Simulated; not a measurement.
```xyz
2
Lattice="4.6781 0.0000 0.0000 -2.3390 4.0513 0.0000 0.0000 0.0000 28.0000" Properties=species:S:1:pos:R:3 pbc="T T T"
Cd    0.0000    2.7009   14.2685
Te    2.3391    1.3504   13.7315
```

All numbers below come from DFT PBE+D3(BJ), scalar-relativistic, plane waves, PAW.

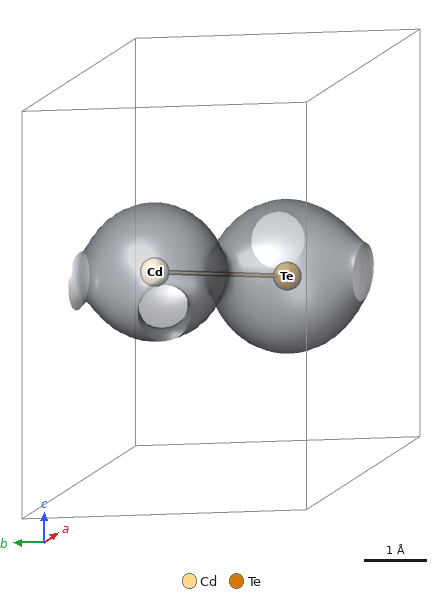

CdTe (slab). Isosurface of the valence electron density at 0.3 e/Å³ (grey), seen at an oblique angle. Sticks mark near contacts.

The density is the valence pseudo-density of a PAW calculation; it isn't the true density close to the nuclei.

> Which contacts does the surface bridge?

At this value the density is joined into sheets; it holds about 85 % of the electrons treated as valence (semicore included). It bridges the shortest Cd–Te (2.75 Å) contact, where the density stays above the isovalue. On the grid the lowest density along these lines, outside the cores, is 0.37 e/Å³ (Cd–Te, 2.75 Å).

The PBE+D3(BJ) single point behind this (2 atoms in its input) took 48 s of wall time on one thread of AMD EPYC 7571, with a peak memory of 0.63 GiB. The host was shared with other jobs. The program was a development build.
